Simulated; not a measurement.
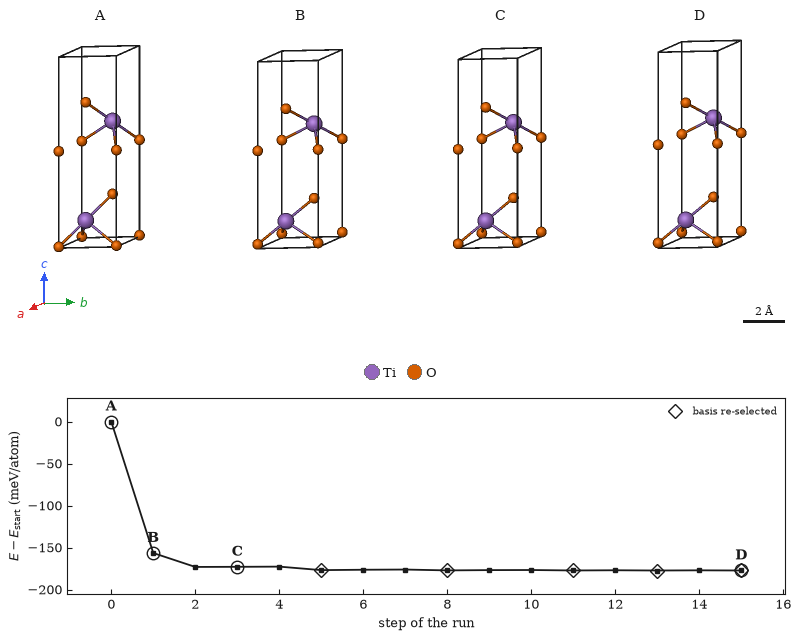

Frames of a relaxation of solid TiO$_{2}$ (built on the SnS2-186 type type), marked on the history of the run. A ball-and-stick model of the cell of the calculation, seen slightly off an axis.

Computed with DFT, PBEsol, plane waves, PAW. Set-up: plane-wave cutoff 420 eV; k-point mesh 9 × 9 × 2; occupations fermi dirac; smearing width 0.03 eV; no spin polarisation; cell and atoms relaxed; force threshold 0.01 eV/Å; at most 120 steps.

Question: What happens along the run?

Answer: After 10 accepted moves (15 points after the start) the energy has fallen by 177 meV per atom. The largest force component goes from 2.9 to 0.0004 eV/Å. The pressure goes from −8.97 to 0.01 GPa. The SCF was repeated 5 times at an unchanged geometry on a basis and grid sized afresh for the cell, which shifted the energy by 4.2 meV per atom at most. The largest moves relative to the cell, 0.21 Å, are those of O atoms. Ti stays in place. Cell: a = b 2.871 → 2.959 Å (+3.1 %), c 9.637 → 9.897 Å (+2.7 %). Volume +9.1 %. Some distances before and after: Ti–Ti 2.871 → 2.959 Å, O–Ti 2.012 → 1.960 Å. Bond angles that change, for instance: Ti–O–Ti 91.0° → 98.0°. The space group stays P6_3mc (No. 186). The run took 43 s on 2 threads of Intel(R) Xeon(R) Platinum 8488C (Sapphire Rapids) (shared host), peak memory 0.4 GiB. Energy changes below include the shifts from bases selected anew. From step 0 to 1: O atoms move most (0.16 Å), volume +7.5 %, energy −157 meV per atom. From step 1 to 3: volume −2.5 %, energy −16.4 meV per atom. From step 3 to 15: O atoms move most (0.04 Å), volume +4.0 %, energy −4.4 meV per atom.
